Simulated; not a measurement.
# Honeycomb SbBi monolayer in a perpendicular field

Wanted: the out-of-plane response of the honeycomb SbBi monolayer. A positive field points along +c.

Method: plane-wave DFT, PBE-D3(BJ), built-in PAW, in the first sound run; inputs show where later runs differ.

## Step 1: Set-up

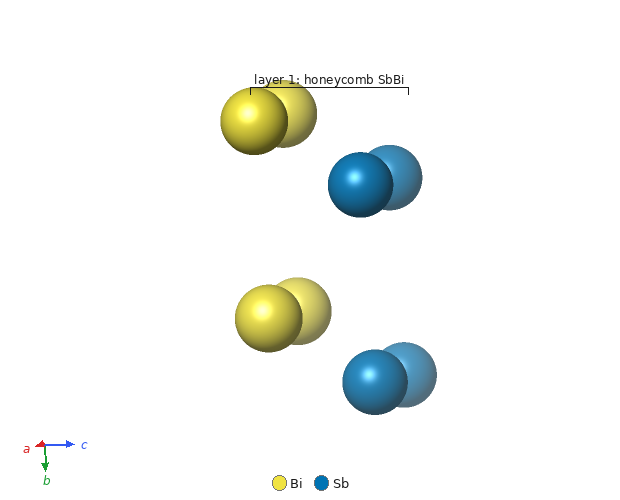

The cell as given, from the side, with the c axis across the page (bismuth yellow, antimony blue). 2×2×1 cells are drawn.

The cell holds 2 atoms: 1 Bi and 1 Sb. Its edges and angles: a = 4.240 Å, b = 4.240 Å, c = 19.690 Å, α = 90.0°, β = 90.0°, γ = 120.0°. Vacuum lies along c.

## Step 2: Relaxing the slab

The starting cell is a guess, so the in-plane lattice and the atoms are relaxed first, with the slab cut off from its images along the normal. The program lengthens the vector along the normal by itself, so c and the volume that it reports differ from the typed ones.

Contents of input.yaml:

```yaml
crystal:
  lattice:
    - [4.24, 0.0, 0.0]
    - [-2.12, 3.671947712, 0.0]
    - [0.0, 0.0, 19.69]
  atoms:
    - { symbol: Bi, position: [0.6666666667, 0.3333333333, 0.4570848146] }
    - { symbol: Sb, position: [0.3333333333, 0.6666666667, 0.5429151854] }
  periodic: [true, true, false]
kpoints:
  mp_grid: { grid: [12, 12, 1] }
hamiltonian:
  xc: pbe
  dispersion: d3bj
scf:
  occupations: { method: fermi_dirac, width: 0.05 }
  convergence: { dr2_threshold: 1.0e-09 }
relax:
  f_tol: 0.004
  max_steps: 90
  cell: {}
output:
  write_potential: true
  write_density: true
  volumetric_format: npy
```

The run is started by

```bash
> dft run input.yaml --threads 2 --pin off --max-ram 3072MiB --backend cpu --events-out ev --progress --plain --runs-dir out
```

Numbers of over 12 decimals in the logs are rounded to 6 here.

The program printed:

```text
Warning: crystal.periodic: the lattice vector that does not repeat stood 0.000° off the slab's normal, 19.690 Å along it as the deck builds it. The run solves the slab on a vector along the normal, 27.180 Å long, with every atom where it was (on the deck's vector they left 18.00 Å outside them, and the widest stretch free of ions among them is 1.69 Å). A fractional position that the run reports is one of the run's ce [...]
Warning: relax.cell: scf.convergence.dr2_threshold = 1e-9 eV is looser than the 1.46352778956e-10 eV advised for a relaxation that steers and ends on the stress (1e-10 eV for each atom of the cell: 2, times the square of relax.cell.stress_2d_tol = 0.05 N/m over 11.7 Å (the atoms' height at the walk's start and 5 Å past either face), 4.277e-2 GPa, over a crystal's default 0.05). What an SCF threshold leaves in a stress goes as its square root, and in the free energy as the threshold itself, and one threshold admits the most on a small cell: [figures from the program's tests cut] Set scf.convergence.dr2_threshold to 1.46352778956e-10 eV or tighter. [rest of the remark cut]
crystal.periodic: the lattice vector that does not repeat stood 0.000° off the slab's normal, 19.690 Å along it as the deck builds it. The run solves the slab on a vector along the normal, 27.180 Å long, with every atom where it was (on the deck's vector they left 18.00 Å outside them, and the widest stretch free of ions among them is 1.69 Å). A fractional position that the run reports is one of the run's cell, which [...]
Engine: dft, aarch64-unknown-linux-gnu
Pseudopotentials: kind: paw
Pseudopotential: Bi, paw, valence charge 15, recommended cutoff 420 eV (normal), Bi.paw
Pseudopotential: Sb, paw, valence charge 15, recommended cutoff 420 eV (normal), Sb.paw
Functional definition: PBE
  parameter kappa = 0.804
  parameter beta = 0.066725
  exchange = pbe_x(kappa = kappa, mu = beta*pi^2/3)
  correlation = pbe_c(beta = beta)
Crystal: 2 atoms, lattice volume = 423.167 Å³
Basis set: ecut = 420 eV, 8197 PW (Γ), exchange–correlation on 60×60×384 points (8 copies of the dense FFT grid, shifted against one another)
Bands: 19, of which v1, the nominal top of the filled ones, is band 15 counted from 1 (14 counted from 0)
Symmetry: 6 space group operations
Space group: P3m1 (ITA 156), of the structure as read, at distance tolerance 7.5e-5 Å
k-points: 19 of 144 (time reversal used)
Non-local potential: Bi, projectors of the file, l = 0: 2, l = 1: 2, l = 2: 2, l = 3: 2
Non-local potential: Sb, projectors of the file, l = 0: 2, l = 1: 2, l = 2: 2, l = 3: 2
PAW form: soft (Blöchl's): semilocal exchange-correlation on the pseudo side does not see the compensation charge
PAW one-centre angular grid: Bi, 590 points (default); XC on 64 Gauss nodes
PAW one-centre angular grid: Sb, 590 points (default); XC on 64 Gauss nodes
Initial density: superposition of atomic densities (neutral atoms: chi_scale 0, normalization atom), corrected by the library's trained network
Initial wavefunctions: pseudopotential atomic-orbital guess
Functional: x = pbe(κ = 0.804, μ = 0.219515), c = pbe(β = 0.066725)
SCF iter   1: F=—  HF=-18881.280209 eV  |F-HF|=—  |Δ(HF+E_count)|=         —  Δρ=6.92e-4  dr2=2.22e-2  ethr=1.77e-3  ⟨swp⟩=12.1  Hψ=2853  notcnv=0
preconditioner: auto → Resta (q_TF=auto, 1.755 Å⁻¹)  ε∞=1.5  [insulator: Δε(μ)=1.002 eV  Ē_g=7.930 eV  σ=0.050 eV  W_gap=1.00  n_scr=32 (ndim 8)  ℏωp=5.7 eV  f_vac=0.775  D(μ)=0.00/eV (n_scr^D=0)  ε∞_Penn≈1.5  vacuum switching on, ρ_ref=4.6e-3 e/Å³]
SCF iter   2: F=—  HF=-18881.289664 eV  |F-HF|=—  |Δ(HF+E_count)|=   9.46e-3  Δρ=1.42e-3  dr2=1.01e-1  ethr=7.40e-5  ⟨swp⟩=4.8  Hψ=1063  notcnv=0
SCF iter   3: F=—  HF=-18881.280096 eV  |F-HF|=—  |Δ(HF+E_count)|=   9.57e-3  Δρ=2.95e-4  dr2=2.13e-3  ethr=7.40e-5  ⟨swp⟩=3.5  Hψ=581  notcnv=0
SCF iter   4: F=—  HF=-18881.280536 eV  |F-HF|=—  |Δ(HF+E_count)|=   4.40e-4  Δρ=1.36e-4  dr2=8.14e-5  ethr=7.11e-6  ⟨swp⟩=3.8  Hψ=835  notcnv=0
SCF iter   5: F=—  HF=-18881.280550 eV  |F-HF|=—  |Δ(HF+E_count)|=   1.42e-5  Δρ=4.63e-5  dr2=1.08e-5  ethr=2.71e-7  ⟨swp⟩=2.1  Hψ=672  notcnv=0
SCF iter   6: F=—  HF=-18881.280549 eV  |F-HF|=—  |Δ(HF+E_count)|=   8.00e-7  Δρ=1.27e-5  dr2=9.28e-7  ethr=3.59e-8  ⟨swp⟩=2.9  Hψ=701  notcnv=0
SCF iter   7: F=—  HF=-18881.280484 eV  |F-HF|=—  |Δ(HF+E_count)|=   6.52e-5  Δρ=3.82e-6  dr2=7.80e-8  ethr=3.09e-9  ⟨swp⟩=3.0  Hψ=741  notcnv=0
SCF iter   8: F=—  HF=-18881.280484 eV  |F-HF|=—  |Δ(HF+E_count)|=   1.32e-7  Δρ=8.28e-7  dr2=3.07e-9  ethr=2.60e-10  ⟨swp⟩=2.7  Hψ=702  notcnv=0
SCF iter   9: F=-18881.280484 eV  HF=-18881.280484 eV  |F-HF|=1.01e-9  |Δ(HF+E_count)|=   1.42e-8  Δρ=2.08e-7  dr2=1.75e-10  ethr=3.33e-12  ⟨swp⟩=12.7  Hψ=2772  notcnv=0
SCF 1 converged in 9 iterations: F = -18881.280484 eV  dr2 = 1.75e-10
  greatest PAW one-centre occupation: 0.996 electrons in one spin orbital (limit 2), on the Sb atom at site 1 (counted from 0), in its partial waves of l = 2
relax step   1: F+E_penalty+E_count = -18881.28048393 eV  Δ(F+E_penalty+E_count) = +0.000e0 eV  max|allowed force component| = 1.145e-1 eV/Å  Δτ_max = 0.0000 Å  P = -0.599 N/m  Ω = 423.167 Å³  fix = [c, alpha, beta]  reactions: c +0.000 N/m  (9 SCF iters, accepted)
Crystal: 2 atoms, lattice volume = 417.284 Å³
Basis set: ecut = 420 eV, 8029 PW (Γ), exchange–correlation on 60×60×384 points (8 copies of the dense FFT grid, shifted against one another)
Initial density: handed on by an earlier stage of this run
Initial wavefunctions: those handed on with the density
iter 1 solved again at ethr=1.83e-6 eV; its pass at ethr=3.10e-3 eV (dr2=5.48e-4 eV) is discarded
SCF iter   1: F=—  HF=-18881.285430 eV  |F-HF|=—  |Δ(HF+E_count)|=         —  Δρ=2.70e-4  dr2=4.19e-4  ethr=1.83e-6  ⟨swp⟩=4.3  Hψ=3225  notcnv=0
preconditioner: auto → Resta (q_TF=auto, 1.759 Å⁻¹)  ε∞=1.5  [insulator: Δε(μ)=1.011 eV  Ē_g=7.999 eV  σ=0.050 eV  W_gap=1.00  n_scr=32 (ndim 8)  ℏωp=5.7 eV  f_vac=0.774  D(μ)=0.00/eV (n_scr^D=0)  ε∞_Penn≈1.5  vacuum switching on, ρ_ref=4.6e-3 e/Å³]
SCF iter   2: F=—  HF=-18881.285350 eV  |F-HF|=—  |Δ(HF+E_count)|=   7.96e-5  Δρ=1.40e-4  dr2=1.38e-4  ethr=1.40e-6  ⟨swp⟩=2.4  Hψ=493  notcnv=0
SCF iter   3: F=—  HF=-18881.285409 eV  |F-HF|=—  |Δ(HF+E_count)|=   5.85e-5  Δρ=1.17e-4  dr2=6.51e-4  ethr=4.59e-7  ⟨swp⟩=3.0  Hψ=597  notcnv=0  recentre
SCF iter   4: F=—  HF=-18881.285345 eV  |F-HF|=—  |Δ(HF+E_count)|=   6.38e-5  Δρ=3.20e-5  dr2=6.71e-6  ethr=4.59e-7  ⟨swp⟩=2.6  Hψ=454  notcnv=0
SCF iter   5: F=—  HF=-18881.285347 eV  |F-HF|=—  |Δ(HF+E_count)|=   2.53e-6  Δρ=7.44e-6  dr2=1.66e-7  ethr=2.24e-8  ⟨swp⟩=3.4  Hψ=735  notcnv=0
SCF iter   6: F=—  HF=-18881.285277 eV  |F-HF|=—  |Δ(HF+E_count)|=   7.00e-5  Δρ=2.38e-6  dr2=2.37e-8  ethr=5.53e-10  ⟨swp⟩=3.2  Hψ=675  notcnv=0
SCF iter   7: F=-18881.285277 eV  HF=-18881.285277 eV  |F-HF|=1.15e-9  |Δ(HF+E_count)|=   2.59e-8  Δρ=4.01e-7  dr2=5.45e-10  ethr=3.33e-12  ⟨swp⟩=10.4  Hψ=3207  notcnv=0
SCF 2 converged in 7 iterations: F = -18881.285277 eV  dr2 = 5.45e-10
relax step   2: F+E_penalty+E_count = -18881.28527745 eV  Δ(F+E_penalty+E_count) = -4.794e-3 eV  max|allowed force component| = 1.560e-1 eV/Å  Δτ_max = 0.0108 Å  P = -0.137 N/m  Ω = 417.284 Å³  energy of the carried Pulay correction = +1.743e-4 eV  fix = [c, alpha, beta]  reactions: c -0.000 N/m  (7 SCF iters, accepted)
Crystal: 2 atoms, lattice volume = 411.240 Å³
Basis set: ecut = 420 eV, 7921 PW (Γ), exchange–correlation on 60×60×384 points (8 copies of the dense FFT grid, shifted against one another)
iter 1 solved again at ethr=2.96e-6 eV; its pass at ethr=3.10e-3 eV (dr2=8.87e-4 eV) is discarded
SCF iter   1: F=—  HF=-18881.289289 eV  |F-HF|=—  |Δ(HF+E_count)|=         —  Δρ=3.26e-4  dr2=9.31e-4  ethr=2.96e-6  ⟨swp⟩=3.5  Hψ=3170  notcnv=0
preconditioner: auto → Resta (q_TF=auto, 1.764 Å⁻¹)  ε∞=1.5  [insulator: Δε(μ)=1.021 eV  Ē_g=8.004 eV  σ=0.050 eV  W_gap=1.00  n_scr=32 (ndim 8)  ℏωp=5.8 eV  f_vac=0.773  D(μ)=0.00/eV (n_scr^D=0)  ε∞_Penn≈1.5  vacuum switching on, ρ_ref=4.6e-3 e/Å³]
SCF iter   2: F=—  HF=-18881.289015 eV  |F-HF|=—  |Δ(HF+E_count)|=   2.74e-4  Δρ=1.73e-4  dr2=1.39e-4  ethr=2.96e-6  ⟨swp⟩=3.1  Hψ=661  notcnv=0
SCF iter   3: F=—  HF=-18881.289046 eV  |F-HF|=—  |Δ(HF+E_count)|=   3.09e-5  Δρ=1.16e-4  dr2=4.74e-4  ethr=4.62e-7  ⟨swp⟩=3.7  Hψ=707  notcnv=0  recentre
SCF iter   4: F=—  HF=-18881.289001 eV  |F-HF|=—  |Δ(HF+E_count)|=   4.44e-5  Δρ=6.77e-5  dr2=3.82e-5  ethr=4.62e-7  ⟨swp⟩=2.0  Hψ=404  notcnv=0
SCF iter   5: F=—  HF=-18881.288999 eV  |F-HF|=—  |Δ(HF+E_count)|=   2.58e-6  Δρ=8.65e-6  dr2=2.84e-7  ethr=1.27e-7  ⟨swp⟩=2.0  Hψ=418  notcnv=0
SCF iter   6: F=—  HF=-18881.288930 eV  |F-HF|=—  |Δ(HF+E_count)|=   6.86e-5  Δρ=2.15e-6  dr2=2.10e-8  ethr=9.47e-10  ⟨swp⟩=3.3  Hψ=786  notcnv=0
SCF iter   7: F=—  HF=-18881.288930 eV  |F-HF|=—  |Δ(HF+E_count)|=   5.57e-9  Δρ=5.69e-7  dr2=1.05e-9  ethr=7.00e-11  ⟨swp⟩=3.2  Hψ=743  notcnv=0
SCF iter   8: F=-18881.288930 eV  HF=-18881.288930 eV  |F-HF|=4.37e-11  |Δ(HF+E_count)|=  6.15e-10  Δρ=1.46e-7  dr2=1.23e-10  ethr=3.33e-12  ⟨swp⟩=11.4  Hψ=2621  notcnv=0
SCF 3 converged in 8 iterations: F = -18881.288930 eV  dr2 = 1.23e-10
relax step   3: F+E_penalty+E_count = -18881.28893015 eV  Δ(F+E_penalty+E_count) = -3.653e-3 eV  max|allowed force component| = 8.538e-3 eV/Å  Δτ_max = 0.0148 Å  P = -0.009 N/m  Ω = 411.240 Å³  energy of the carried Pulay correction = +3.559e-4 eV  fix = [c, alpha, beta]  reactions: c -0.000 N/m  (8 SCF iters, accepted)
[...]
relax step   4: F+E_penalty+E_count = -18881.28895307 eV  Δ(F+E_penalty+E_count) = -2.292e-5 eV  max|allowed force component| = 3.436e-5 eV/Å  Δτ_max = 0.0009 Å  P = +0.000 N/m  Ω = 410.857 Å³  energy of the carried Pulay correction = +3.675e-4 eV  fix = [c, alpha, beta]  reactions: c +0.000 N/m  (6 SCF iters, accepted)
Initial wavefunctions: pseudopotential atomic-orbital guess (no wavefunctions were taken with the density)
iter 1 solved again at ethr=9.97e-7 eV; its pass at ethr=3.10e-3 eV (dr2=2.99e-4 eV) is discarded
SCF iter   1: F=—  HF=-18881.288628 eV  |F-HF|=—  |Δ(HF+E_count)|=         —  Δρ=1.39e-5  dr2=1.37e-7  ethr=9.97e-7  ⟨swp⟩=5.3  Hψ=4265  notcnv=0
eigensolver tolerance schedule: the retry pair's looser diagonalisation over-reported the residual by 2183.57 of it (diagonalisation noise at 2.36 of the residual, at the tolerance the schedule requests for it); recorded, not acted on — ethr = c·dr2/N_el stays at c = 1.0e-1
SCF iter   2: F=—  HF=-18881.288569 eV  |F-HF|=—  |Δ(HF+E_count)|=   5.93e-5  Δρ=6.99e-6  dr2=3.59e-8  ethr=4.56e-10  ⟨swp⟩=4.7  Hψ=1077  notcnv=0
SCF iter   3: F=—  HF=-18881.288569 eV  |F-HF|=—  |Δ(HF+E_count)|=   6.33e-8  Δρ=2.07e-6  dr2=1.29e-7  ethr=1.20e-10  ⟨swp⟩=2.8  Hψ=666  notcnv=0  recentre
SCF iter   4: F=—  HF=-18881.288569 eV  |F-HF|=—  |Δ(HF+E_count)|=   1.14e-8  Δρ=1.07e-6  dr2=1.59e-8  ethr=1.20e-10  ⟨swp⟩=3.6  Hψ=704  notcnv=0
SCF iter   5: F=-18881.288569 eV  HF=-18881.288569 eV  |F-HF|=2.73e-10  |Δ(HF+E_count)|=  7.24e-10  Δρ=4.98e-7  dr2=3.07e-10  ethr=3.33e-12  ⟨swp⟩=16.3  Hψ=3751  notcnv=0
SCF 5 converged in 5 iterations: F = -18881.288569 eV  dr2 = 3.07e-10
relax step   5: F+E_penalty+E_count = -18881.28856906 eV  Δ(F+E_penalty+E_count) = +3.840e-4 eV  max|allowed force component| = 4.699e-5 eV/Å  Δτ_max = 0.0000 Å  P = +0.001 N/m  Ω = 410.857 Å³  fix = [c, alpha, beta]  reactions: c +0.000 N/m  stress off target by 1.37e-3 N/m on what of the cell is left free  SCF on the basis re-selected at this cell (its energy is not comparable with the rows above)  (5 SCF iters)
basis re-selected at this cell: Δ(F+E_penalty+E_count) = +3.840e-4 eV, ΔP = +0.001 N/m vs the last step (what re-selecting the basis moved, of the pressure what is left beyond the Pulay correction that the steps carried, after the strain that the cell walked since its last selection, with what the two solves' SCF thresholds leave and, on support functions, any second-order correction that the steps lacked; it is no m [...]
SCF converged after 5 iterations
Free energy (F): -18881.288569 eV
Harris-Foulkes:  -18881.288569 eV  (|F-HF|=2.73e-10)
Internal energy: -18881.288566 eV  (E = F + TS)
E sigma→0 (E₀):  -18881.288567 eV
Entropy (-TS):   -0.000003 eV (-0.002 meV/atom)
Fermi energy:    -3.884048 eV
--- Per-component energies (eV) ---
  E_band       = -690.271929
  E_kinetic    = 508.668727
  E_local      = -33738.692238  (includes V_loc(G=0)·N_el)
  E_nonlocal   = 921.336552
  E_hartree    = 16318.818099
  E_xc         = -288.568490
  E_vxc        = -238.858361  (∫ρ·V_xc dr)
  E_paw        = -15238.519793  (= ΣΔE_a)
  E_vpaw       = -780.362626  (= ΣTr[D̂ρ^β])
  E_aug_tail   = -0.000437  (compensation charges beyond the density's cutoff)
  E_ewald      = 12636.129087
  E_disp       = -0.460074  (pairwise vdW)
  E_smearing   = -0.000003  (= −TS)
  E_closure    = 0.000000  (closes the sum)
  Σ components = -18881.288569   (vs F -18881.288569, Δ=0.00e0)
--- Forces (eV/Å), atoms counted from 1 ---
  atom   1  Bi     0.00000000     0.00000000    -0.00004850
  atom   2  Sb     0.00000000    -0.00000000     0.00004547
  max |Σ_I F_I| component: 3.03e-6 eV/Å
--- 2D stress c σ (N/m, compression-positive) ---
        0.001374      -0.000000      -0.000000
       -0.000000       0.001374      -0.000000
       -0.000000      -0.000000       0.000000
  P = ½ c Tr σ = 0.0014 N/m
--- Band table (eV; the first three rows and the last of 19) ---
  k-point 0: bands = [... 11 lower, -11.7028, -5.2537, -4.3490, -4.3490, -3.3273, -1.6808, -1.6808, -0.6277]
  k-point 1: bands = [... 11 lower, -11.7071, -5.2244, -5.1317, -4.5160, -2.7493, -1.8641, -1.5351, -0.5199]
  k-point 2: bands = [... 11 lower, -11.7434, -6.1729, -5.1673, -4.8888, -2.9109, -1.5072, -1.2587, -0.2530]
  k-point 18: bands = [... 11 lower, -12.8910, -7.8385, -6.4788, -6.3346, -3.0926, -1.1577, -1.1536, 1.8663]
  the weakly bound empty levels are not read free of the cell's end (no_gap_told)
--- Relaxed structure (4 steps of the walk, 4 accepted, 1 SCFs on fresh bases) ---
  F+E_penalty+E_count = -18881.28856906 eV   max|allowed force component| = 4.699e-5 eV/Å   (the final SCF, on the basis selected at the relaxed cell)
  cell:  # Å, volume = 410.8575 Å³
    - [4.177876, 0.0, 0]
    - [-2.088938, 3.618147, 0]
    - [0, 0, 27.180000]
  atoms:
    - { symbol: Bi, position: [0.666667, 0.333333, 0.330946] }
    - { symbol: Sb, position: [0.333333, 0.666667, 0.393483] }
```

The job ended after 2 min (2 threads of Arm Neoverse N1, shared host; peak memory 0.6 GiB).

Relaxation path:

```csv
step,energy less that of the first step (eV),largest force component (eV/Å),volume (Å³)
1,0.0000,0.1145,423.17
2,-0.0048,0.1560,417.28
3,-0.0084,0.0085,411.24
4,-0.0085,0.0000,410.86
5*,-0.0081,0.0000,410.86
```

Relaxation steps marked * repeat the geometry before them on a plane-wave basis chosen anew for their cell, so energy and pressure can jump there.

Forces are held to the 6 operations that the run works with; a distortion that breaks them can't arise in this run.

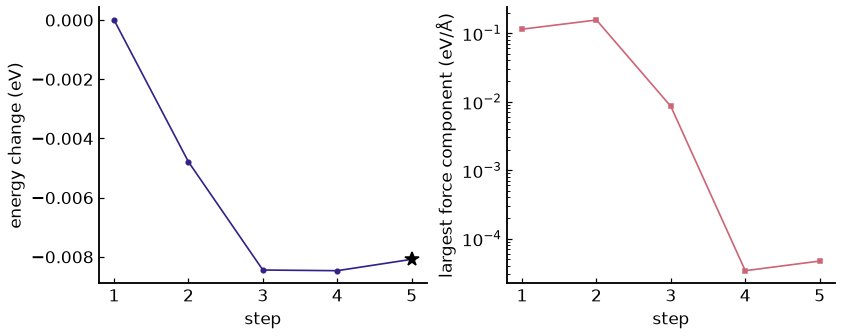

Energy and largest force along the relaxation. Stars mark steps on a basis chosen anew.

```
cell as run  before  after  change
      a (Å)   4.240  4.178  -1.5 %
      b (Å)   4.240  4.178  -1.5 %
```

Final coordinates:

```xyz
2
Lattice="4.1779 0.0000 0.0000 -2.0889 3.6181 0.0000 0.0000 0.0000 27.1800" Properties=species:S:1:pos:R:3
Bi    2.0889    1.2060    8.9951
Sb    0.0000    2.4121   10.6949
```

The lattice constant a goes from 4.240 to 4.178 Å.

[end of part 1 of 4]

[Logs are printed without paths, hosts, clocks, repeated set-up lines and the standing remarks that a program may print on its own settings, such as how far it seeks lower states.]

[Hosts, paths, dates, database ids (printed as entryN), source tags and the programs' standing remarks are cut or masked in the printed files.]

[Maps of the electrostatic potential energy from the program leave out the sawtooth potential of an applied field or a dipole correction, so their vacuum need not be flat; planar profiles and work functions include it.]
